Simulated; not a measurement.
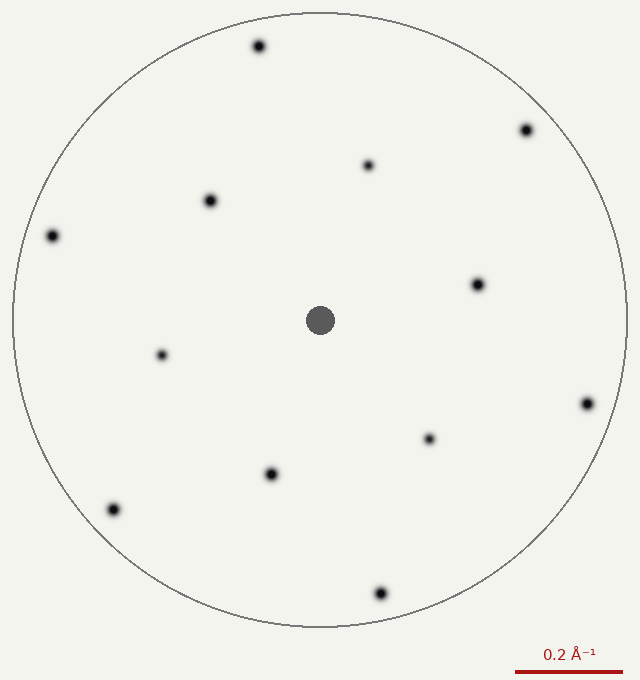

Simulated LEED pattern at 75 eV and normal incidence, from the upper face of a slab model. Spot positions follow from the surface net; brightness is a rough single-scattering estimate from the outer layers, good only for telling present from absent.

> What surface net do the spots show?

The spots form a hexagonal reciprocal net with shortest vectors 0.304 and 0.304 Å⁻¹ at 60.0°. The primitive real-space mesh has edges 3.80 and 3.80 Å at 60.0° (or its supplement) and area 12.5 Å².

The slab has composition ZrSe2 (3 atoms a cell, 3.2 Å thick). Structure: the input geometry of an electronic-structure calculation (not necessarily at equilibrium); the starting structure was generated, so it need not be a known form of this composition.

Cost: the PBE single point behind this (3 atoms in its input) took 65 s of wall time on one thread of Arm Neoverse V2, with a peak memory of 0.64 GiB. The host was shared with other jobs. The program was a development build.
